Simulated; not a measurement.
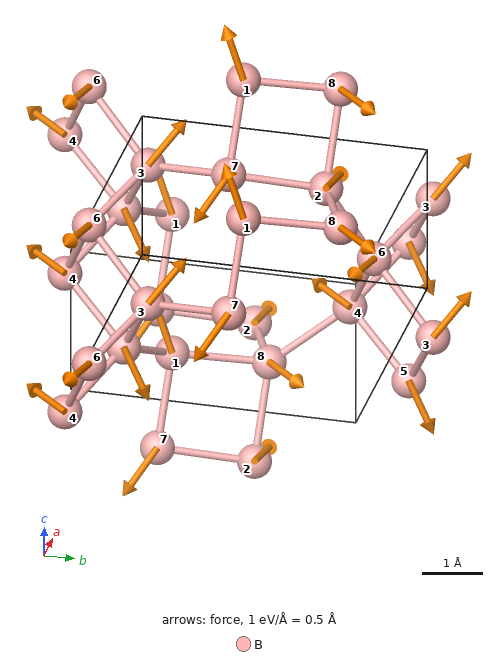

Starting geometry of solid B (a generated structure, set up in P4_322) (coarse preliminary run) with the computed forces as orange arrows. The picture is a ball-and-stick view of the cell of the calculation, seen from a free direction.

Method: DFT PBE, scalar-relativistic, plane waves, PAW.

Input file:
```yaml
crystal:
  lattice:
    - [4.94057105, 0.0, 0.0]
    - [0.0, 4.94057105, 0.0]
    - [0.0, 0.0, 2.64179937]
  atoms:
    - { symbol: B, position: [0.10322081, 0.32960157, 0.24164696] }
    - { symbol: B, position: [0.89677919, 0.67039843, 0.74164696] }
    - { symbol: B, position: [0.67039843, 0.10322081, 0.99164696] }
    - { symbol: B, position: [0.32960157, 0.89677919, 0.49164696] }
    - { symbol: B, position: [0.32960157, 0.10322081, 0.00835304] }
    - { symbol: B, position: [0.67039843, 0.89677919, 0.50835304] }
    - { symbol: B, position: [0.89677919, 0.32960157, 0.75835304] }
    - { symbol: B, position: [0.10322081, 0.67039843, 0.25835304] }
basis:
  ecutwfc: 420
kpoints:
  mp_grid: { grid: [4, 4, 6] }
hamiltonian:
  xc: pbe
scf:
  occupations: { method: gaussian, width: 0.1 }
  lower_state_search: "off"
output:
  forces: true
  stress: true
  eigenvalues: true
relax:
  adjacent_minimum: "off"
  f_tol: 0.04
  max_steps: 70
  cell: { stress_tol: 0.4 }
```

Run as
```bash
dft run input.yaml --threads 1 --pin off --max-ram 2560MiB --backend cpu --events-out ev --progress --plain --runs-dir out
```

What follows when this structure is relaxed?

Answer. It isn't relaxed: the largest force vector, on B atoms, is 2.03 eV/Å. The final displacements have little in common with the starting forces (cosine between the two patterns 0.18). The energy falls by 473 meV per atom in 10 accepted moves (12 points after the start). The largest force component goes from 1.4 to 0.0083 eV/Å. Pressure: 21.65 GPa at the start and −0.07 GPa at the end. At 2 points the geometry stayed and the basis and grid were re-selected for the new cell (energy shift of 9.3 meV per atom at most each time). The largest moves relative to the cell, 0.21 Å, are those of 8 atoms (B1, B2, B3, B4 and others). B2 goes along [2 2 1]. The drawn cell changes as follows: a = b 4.941 → 4.538 Å (−8.2 %), c 2.642 → 3.209 Å (+21.5 %); the volume changes by +2.5 %. Among the contacts that change: B1–B3 2.502 → 2.115 Å, B1–B8 1.684 → 1.855 Å, B1–B7 1.634 → 1.788 Å, B1–B5 1.698 → 1.653 Å. Bond angles that change, for instance: B8–B2–B8 104.6° → 134.1°, B6–B2–B8 97.3° → 75.7°, B6–B2–B7 131.9° → 126.3°. The space group stays P4_322 (No. 95).

Time and hardware: the PBE cell relaxation behind this (8 atoms in its input) took 37 s (wall time) on one thread of Arm Neoverse V2, with a peak memory of 0.32 GiB. The host was shared, so the time is rough. The program was a development build.
